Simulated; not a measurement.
The structure in question:

```yaml
crystal:
  lattice:
    - [4.69000, 0.00000, 0.00000]
    - [0.00000, 4.69000, 0.00000]
    - [0.00000, 0.00000, 4.69000]
  atoms:
    - { symbol: Gd, position: [0.00000, 0.00000, 0.00000] }
    - { symbol: Tl, position: [0.00000, 0.50000, 0.50000] }
    - { symbol: Tl, position: [0.50000, 0.50000, 0.00000] }
    - { symbol: Tl, position: [0.50000, 0.00000, 0.50000] }
```

**Interpret the file: composition, symmetry and coordination.**

Formula: GdTl3. The lattice is primitive cubic and the space group Pm-3m (No. 221). Among the common structure types it is Cu₃Au (L1₂) type. With Z = 1, the cell contains 1 Gd, 3 Tl. The coordination shell of Gd holds twelve Tl in a cuboctahedral arrangement at 3.32 Å. Around each Tl lie eight Tl and four Gd in a cuboctahedral arrangement (3.32 Å to Tl, 3.32 Å to Gd). The bonds build a three-dimensional framework.

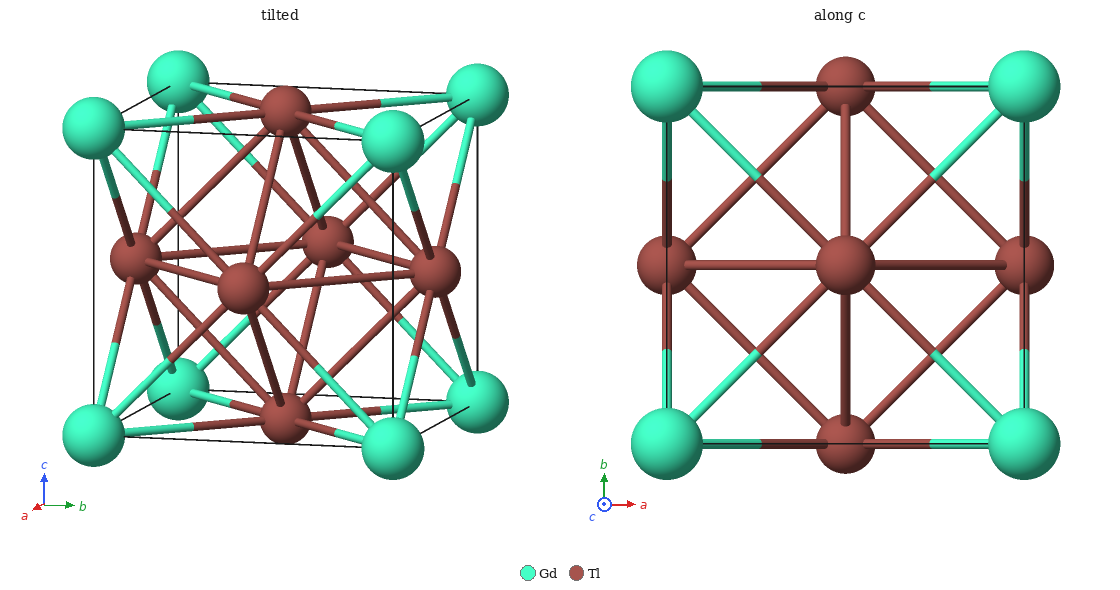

Drawn in the ball-and-stick manner and seen slightly off an axis and along the c axis. The conventional unit cell is outlined; an atom on or near a face, edge or corner is repeated at each equivalent position. Colours: gadolinium teal, thallium brown.

Starting structure: a structure type known for this compound. Earlier steps of the study, as a rule a relaxation of our own, may have changed the cell and positions, so they can lie some per cent off the listed ones. It was set up as input for a calculation with the program.

Time and hardware: the LDA+U single point behind this (4 atoms in its input) was stopped at its time limit after 4.6 min of wall time on 4 threads of Arm Neoverse V1, with a peak memory of 4 GiB. The command was `dft run input.yaml --threads 4 --pin off --max-ram 9216MiB --backend cpu --events-out ev --progress --plain --runs-dir out`. The host was shared, so the time is rough. The program was a development build.
